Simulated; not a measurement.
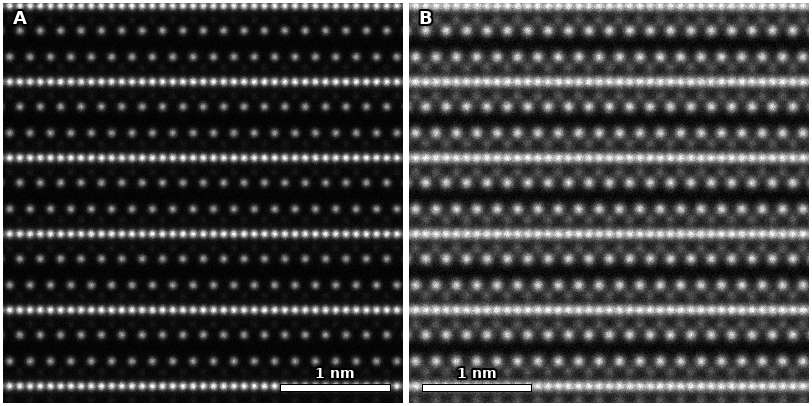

Two simulated images of the same area of CeSiIr (P4/nmm, No. 129) along [210], with a probe of 0.58 Å. One is incoherent Z contrast (Z^1.6 per atom), the other the projected potential of neutral atoms blurred by the probe (iDPC-like, thin sample). Brightness is counted from the darkest point of the image. Shot noise was added. Model: the geometry relaxed (final pressure about -7.1 GPa) with DFT, PAW plane waves, r2scan; the starting structure was generated, so it need not be a known form of this composition.

> Which panel is which, and how can one tell?

A is the Z-contrast image and B the potential image. The columns of 1 Si per repeat reach about 7 % of the brightest peak (1 Ir) in A but about 32 % in B, mainly since the potential grows much more slowly with atomic number.

Cost: the run behind this (6 atoms in its input) took 4 min of wall time on 2 threads of Arm Neoverse N1. The host was shared, and the program was a development build.
